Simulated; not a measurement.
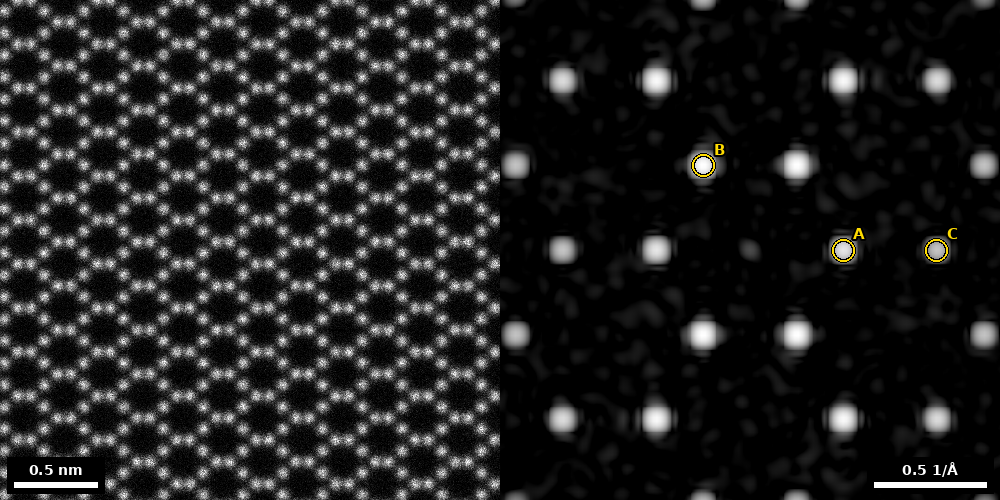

Dark-field STEM-like image of a crystal. The image is simulated as a sum over atoms of Z^1.6, blurred by a 0.56 Å probe (no channelling). The probe carries 15 % of its weight in a tail 2.5 times as wide. Shot noise was added.

The right panel is the modulus of the image's Fourier transform on a logarithmic scale.

Which lattice spacings do the marked spots stand for, and what angle do A and B enclose?

A: 2.4 Å, B: 2.3 Å, C: 1.2 Å; A and B enclose about 119°.

The crystal is Pt (P6_3/mmc, No. 194) along [101]; the spots are (0 -1 0), (1 0 -1) and (0 -2 0). Structure used: the input geometry of a calculation; the starting structure was generated, so it need not be a known form of this composition.

Run time: the calculation behind this (4 atoms in its input) needed 5.9 s on 2 threads (processor not recorded). The program was a development build.
